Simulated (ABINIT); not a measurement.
Sb

Input file:

```
# Pseudopotentials
pp_dirpath "./"
pseudos "Sb.GGA_PBE-JTH.xml"

# Structure
acell 6.1048736292 5.8766703024 59.2618112683
rprim
     1.0000000000     0.0000000000     0.0000000000
     0.0000000000     1.0000000000     0.0000000000
     0.0000000000     0.0000000000     1.0000000000
ntypat 1
znucl 51
natom 2
typat 1 1
xred
     0.0000000000     0.0000000000     0.2463800000
     0.5000000000     0.0000000000     0.3276000000
chkprim 0
chksymtnons 0
tolsym 1.0e-6

# Plane-wave basis
ecut 16.0
pawecutdg 32.0
pawxcdev 0

# k points
kptopt 1
ngkpt 8 9 1
nshiftk 1
shiftk 0.0 0.0 0.0

# Exchange and correlation
ixc 11

# Bands and occupations
nband 19
occopt 3
tsmear 0.00183747

# SCF cycle
nstep 120
tolvrs 1.0e-9

# Output
iomode 3
prtwf 0
prteig 0
prtebands 0
enunit 1
prtden 1
prtvha 1
prtvclmb 1
prtpot 1
```

Command:

```sh
mpirun --bind-to none -np 4 abinit run.abi > log 2>&1
```

Computed with Kohn-Sham DFT of a periodic cell, PBE, JTH PAW PBE v2.0 (ABINIT 10.8.3).

**What will maps of the valence pseudo-density show?**

Sb–Sb (3.11 Å): ρ at the midpoint is about 0.25 e/Å³.

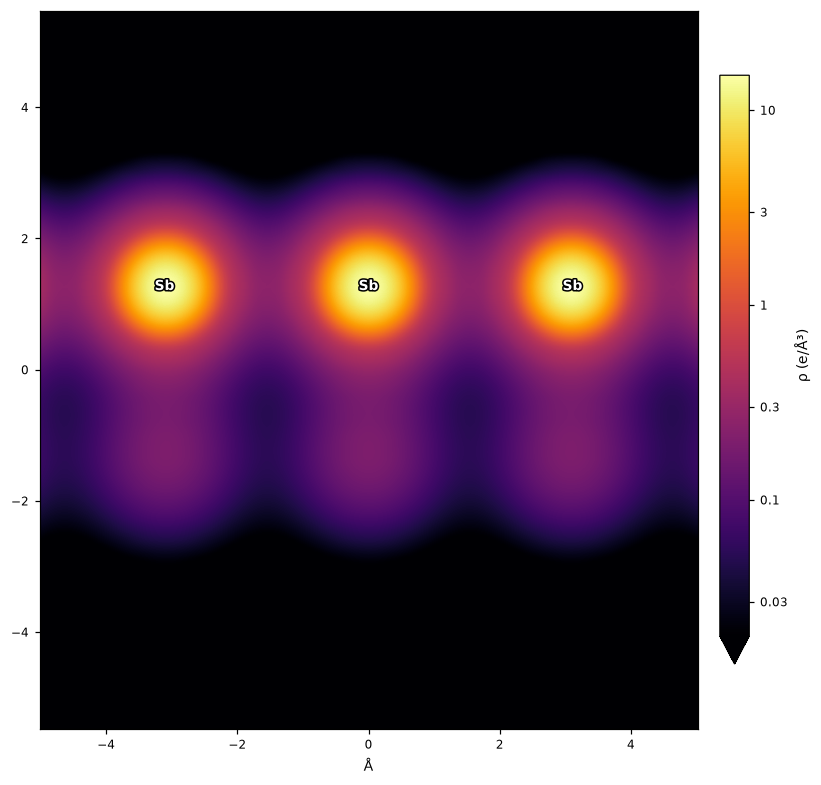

Computed valence pseudo-density on the (100) plane of the calculation cell, a cut from vacuum to vacuum. 

The density is the valence pseudo-density of a PAW calculation; it isn't the true density close to the nuclei.

Timing: the ABINIT run behind this took 95 s on 4 MPI ranks of Arm Neoverse V2. The host was shared with other jobs.
